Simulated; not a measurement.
System: SnO.

How it was computed, with an electronic-structure code: relaxed lattice of one prototype by several density functionals, zero stress, symmetry kept, spin-unpolarised plane waves.

- prototype: zincblende
- atoms in cell: 2
- periodic directions: 3

Predict the volume per atom by functional. The cases: r2SCAN; PBEsol; LDA; PBE.

The least value, 18.795 Å³, is that of LDA, and the largest, 20.539 Å³, that of PBE. In rising order: LDA (18.795), PBEsol (19.409), r2SCAN (19.863), PBE (20.539), in Å³. The lattice constant a, in Å, is 5.416 for r2SCAN, 5.375 for PBEsol, 5.317 for LDA and 5.477 for PBE.

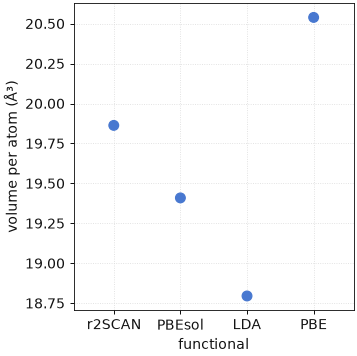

Timing: 4 timed runs behind this (inputs of 2 atoms) took 8.6 to 29 s of wall time each, on 2 threads of Arm Neoverse N1. The hosts were shared, and the program was a development build.
